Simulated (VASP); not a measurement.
**Energy of GeSe along an even scaling of the cell**

System: GeSe (2 atoms in the cell).
Method: DFT, r2SCAN, plane waves, PAW (VASP 6.6.1).

The 7 runs differ only in the geometry, by an even scaling of the cell at fixed fractional positions. The structure was built on a prototype by a generator. The geometry comes from this level: r2SCAN (a point of a series of strains).

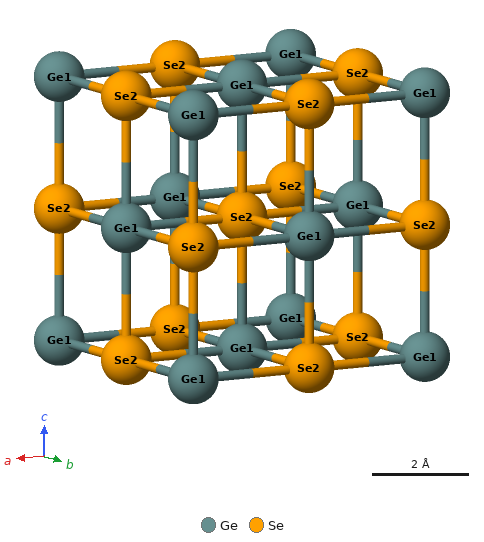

Figure 1. The structure of run 4 (ball-and-stick view of the cell 4 times as large as that of the calculation, set on its symmetry axes, seen at an oblique angle; atoms are numbered from 1 in the order of the input). An atom can appear more than once, as a periodic image.

### INCAR of run 4
```
ENCUT = 520.000000
SIGMA = 0.020000
EDIFF = 1.00e-07
ALGO = Normal
METAGGA = R2SCAN
PREC = Accurate
IBRION = -1
ISIF = 2
ISMEAR = -1
NBANDS = 17
NELM = 120
NSW = 0
LASPH = .TRUE.
LCHARG = .FALSE.
LWAVE = .FALSE.
LREAL = .FALSE.
```

### KPOINTS of run 4
```
KPOINTS created by Atomic Simulation Environment
0
Gamma
8 8 8
0 0 0
```

### KPOINTS_OPT of run 4
```
special points
7
Reciprocal
0.0000000000 0.0000000000 0.0000000000 1
0.5000000000 0.0000000000 0.5000000000 1
0.6250000000 0.2500000000 0.6250000000 1
0.3750000000 0.3750000000 0.7500000000 1
0.5000000000 0.5000000000 0.5000000000 1
0.5000000000 0.2500000000 0.7500000000 1
-0.0182290000 -0.0109860000 0.4907230000 1
```

### POSCAR of run 4
```
Ge Se
 1.0000000000000000
    -0.0000000000000000    2.8108905654226368    2.8108905654226368
     2.8108905654226368    0.0000000000000000    2.8108905654226368
     2.8108905654226368    2.8108905654226368   -0.0000000000000000
 Ge  Se
   1   1
Cartesian
 -0.0000000000000000 -0.0000000000000000  0.0000000000000000
  2.8108905654226368  2.8108905654226368  2.8108905654226368
```

Command:
```bash
mpirun -np 1 vasp_std
```

Lattice vectors (Å) and fractional positions of run 4:
```
  -0.000000    2.810891    2.810891
   2.810891    0.000000    2.810891
   2.810891    2.810891   -0.000000
Ge  0.000000 -0.000000 -0.000000
Se  0.500000  0.500000  0.500000
```

Run 3 differs from it as follows:
```diff
-    -0.0000000000000000    2.8108905654226368    2.8108905654226368
-     2.8108905654226368    0.0000000000000000    2.8108905654226368
-     2.8108905654226368    2.8108905654226368   -0.0000000000000000
+     0.0000000000000000    2.7827816597999999    2.7827816597999999
+     2.7827816597999999    0.0000000000000000    2.7827816597999999
+     2.7827816597999999    2.7827816597999999    0.0000000000000000
- -0.0000000000000000 -0.0000000000000000  0.0000000000000000
-  2.8108905654226368  2.8108905654226368  2.8108905654226368
+  0.0000000000000000  0.0000000000000000  0.0000000000000000
+  2.7827816597999999  2.7827816597999999  2.7827816597999999
```

### Results, with one run withheld

| run | volume per atom (Å³) | free energy per atom, from the lowest run given (meV) | pressure (GPa) |
| --- | --- | --- | --- |
| 1 | 20.270 | 37.45 | 6.80 |
| 2 | 20.903 | 15.77 | 4.14 |
| 3 | 21.550 | ? | ? |
| 4 | 22.209 | 0.00 | −0.12 |
| 5 | 22.882 | 3.84 | −1.78 |
| 6 | 23.569 | 14.68 | −3.32 |
| 7 | 24.269 | 32.01 | −4.67 |

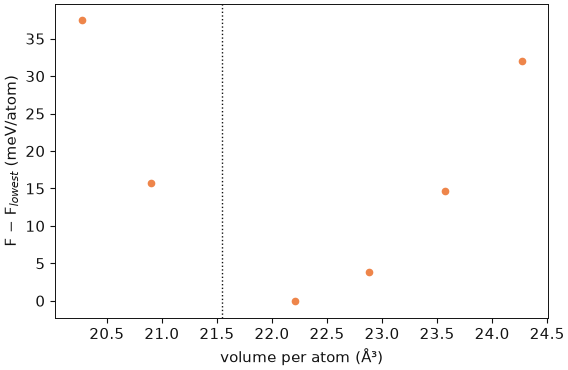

Figure 2. Free energy per atom of the runs given; the dotted line marks run 3.

Fit the runs given and predict run 3.

A cubic polynomial in V^(−2/3) (the Birch–Murnaghan form), fitted to the 6 runs given, misses them by at most 0.10 meV per atom. With x = V^(−2/3) − 0.12631 Å⁻², it reads F = −0.038803 − 398.94 x + 5.992e+05 x² + 7.3934e+05 x³ (meV per atom). At run 3 it gives 3.62 meV per atom, and the run itself gives 3.62. The slope of the fit gives a pressure −dF/dV of 1.92 GPa there, and the run prints 1.83 GPa. The two needn't agree exactly: the fit is approximate, and the printed stress carries an error of its own. The fit has its minimum at 22.189 Å³ per atom, where V d²F/dV² gives 61.8 GPa: the bulk modulus at this level, since symmetry fixes the shape and the positions.

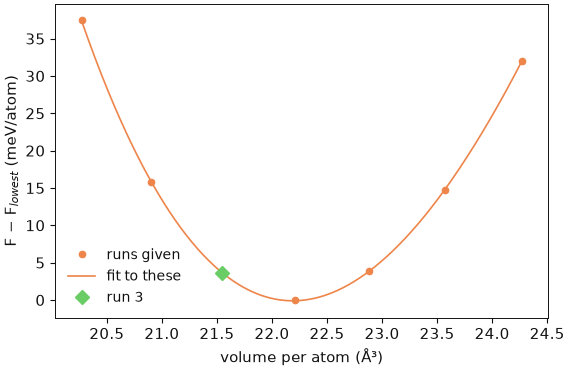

Figure 3. The fit and the withheld run.

### OSZICAR and lines of OUTCAR (run 3)
```
N       E                     dE             d eps       ncg     rms          rms(c)
DAV:   1     0.100442008871E+03    0.10044E+03   -0.10330E+04  1058   0.253E+03
DAV:   2    -0.158377527126E+02   -0.11628E+03   -0.11196E+03  1066   0.475E+02
DAV:   3    -0.307226140356E+02   -0.14885E+02   -0.14792E+02  1182   0.104E+02
DAV:   4    -0.310876959309E+02   -0.36508E+00   -0.36483E+00  1149   0.165E+01
DAV:   5    -0.310922008121E+02   -0.45049E-02   -0.45046E-02  1271   0.219E+00    0.361E+00
DAV:   6    -0.284435011001E+02    0.26487E+01   -0.49611E-01  1169   0.912E+00    0.251E+00
DAV:   7    -0.284476341095E+02   -0.41330E-02   -0.84532E-02  1242   0.263E+00    0.930E-01
DAV:   8    -0.284508444483E+02   -0.32103E-02   -0.50642E-03  1273   0.776E-01    0.243E-01
DAV:   9    -0.284513851811E+02   -0.54073E-03   -0.61834E-04  1192   0.192E-01    0.855E-02
DAV:  10    -0.284513841603E+02    0.10209E-05   -0.11205E-04  1391   0.183E-01    0.190E-02
DAV:  11    -0.284513908123E+02   -0.66520E-05   -0.12912E-05  1162   0.407E-02    0.152E-02
DAV:  12    -0.284513902555E+02    0.55680E-06   -0.75831E-06  1310   0.479E-02    0.616E-04
DAV:  13    -0.284513902411E+02    0.14374E-07   -0.24322E-07  1029   0.459E-03
   1 F= -.28451390E+02 E0= -.28451322E+02  d E =-.135826E-03
       N       E                     dE             ncg
DAV:   1     0.116569980675E+02   -0.52491E+04      262
DAV:   2    -0.744046725213E+03   -0.75570E+03      254
DAV:   3    -0.838943520594E+03   -0.94897E+02      296
DAV:   4    -0.841327466932E+03   -0.23839E+01      290
DAV:   5    -0.841358149606E+03   -0.30683E-01      297
DAV:   6    -0.841358933957E+03   -0.78435E-03      291
DAV:   7    -0.841358964027E+03   -0.30070E-04      338
DAV:   8    -0.841358965077E+03   -0.10493E-05      281
DAV:   9    -0.841358965122E+03   -0.45813E-07      274
[... from OUTCAR:]
   NELECT =      20.0000    total number of electrons
 E-fermi :   5.7416
  free  energy   TOTEN  =       -28.4513902411 eV
  energy  without entropy=      -28.4512544149  energy(sigma->0) =      -28.45132233
```

Cost: 7 timed runs behind this (r2SCAN single point; inputs of 2 atoms) took 67 to 77 s of wall time each (median 76 s), on one MPI rank of Intel Xeon Platinum 8488C. The hosts were shared with other jobs, which can slow a run.
